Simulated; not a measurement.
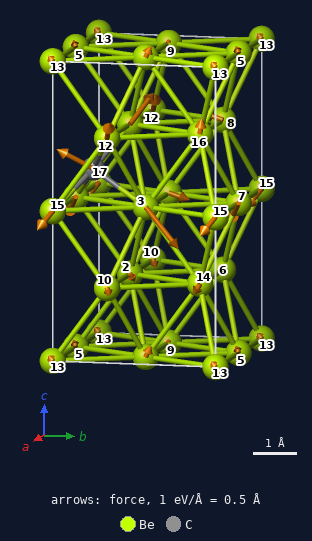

Starting geometry of a defect cell of composition Be16C with the computed forces as orange arrows. The picture is a ball-and-stick view of the cell of the calculation, seen slightly off an axis.

It is an interstitial C in hcp Be. The run was meant to prepare an end point of a later path (interstitial hop) calculation, from a guessed geometry; whether the relaxed structure still is that end point isn't judged here.

The calculation used DFT PBE, scalar-relativistic, plane waves, PAW.

Input
```yaml
crystal:
  lattice:
    - [-2.29, -3.966396, 0.0]
    - [3.435, -1.983198, 0.0]
    - [0.0, 0.0, 7.17686]
  atoms:
    - { symbol: Be, position: [0.75, 0.5, 0.0] }
    - { symbol: Be, position: [0.5, 0.3333333, 0.25] }
    - { symbol: Be, position: [0.75, 0.5, 0.5] }
    - { symbol: Be, position: [0.5, 0.3333333, 0.75] }
    - { symbol: Be, position: [0.5, 0.0, 0.0] }
    - { symbol: Be, position: [0.25, 0.8333333, 0.25] }
    - { symbol: Be, position: [0.5, 0.0, 0.5] }
    - { symbol: Be, position: [0.25, 0.8333333, 0.75] }
    - { symbol: Be, position: [0.25, 0.5, 0.0] }
    - { symbol: Be, position: [0.0, 0.3333333, 0.25] }
    - { symbol: Be, position: [0.25, 0.5, 0.5] }
    - { symbol: Be, position: [0.0, 0.3333333, 0.75] }
    - { symbol: Be, position: [0.0, 0.0, 0.0] }
    - { symbol: Be, position: [0.75, 0.8333333, 0.25] }
    - { symbol: Be, position: [0.0, 0.0, 0.5] }
    - { symbol: Be, position: [0.75, 0.8333333, 0.75] }
    - { symbol: C, position: [0.7448792, 0.177944, 0.6212025] }
basis:
  ecutwfc: 420.0
kpoints:
  mp_grid: { grid: [4, 4, 3] }
hamiltonian:
  xc: pbe
scf:
  occupations: { method: gaussian, width: 0.1 }
  lower_state_search: "off"
relax:
  f_tol: 0.03
  max_steps: 60
  adjacent_minimum: "off"
output:
  write_density: true
  write_potential: true
  elf: true
  volumetric_format: npy
```

Launched with:
```bash
dft run input.yaml --threads 1 --pin off --max-ram 3072MiB --backend cpu --events-out ev --progress --plain --runs-dir out
```

> Is this structure relaxed? If not, where do the atoms go?

It isn't relaxed: the largest force vector, on Be3, is 2.54 eV/Å. The final displacements follow the starting forces only in part (cosine between the two patterns 0.76). The energy falls by 0.792 eV per cell of the calculation in 4 geometry steps. Largest force component: 1.9 eV/Å at the start, 0.024 eV/Å at the end. The largest move is that of Be8, 0.15 Å roughly along [0 −3 1]. By element the largest moves are Be 0.15 Å, C 0.04 Å. The cell doesn't change. Near-neighbour distances that change, for instance: Be3–Be12 2.229 → 2.437 Å, Be3–Be16 2.229 → 2.423 Å, Be4–Be12 2.290 → 2.475 Å, Be4–Be12 (another image) 2.290 → 2.105 Å. Bond angles that change, for instance: Be3–C17–Be7 94.0° → 87.6°, Be15–C17–Be16 86.0° → 91.9°, Be3–C17–Be15 92.7° → 87.3°.

Limits of the set-up: the k-point mesh may be coarse for a cell with partly filled bands; the periodic images lie only 4.0 Å apart, so the values are limited by the cell's size.

Cost: the PBE relaxation behind this (17 atoms in its input) took 51 s (wall time) on one thread of Arm Neoverse V1, with a peak memory of 0.41 GiB. The host was shared with other jobs. The program was a development build.
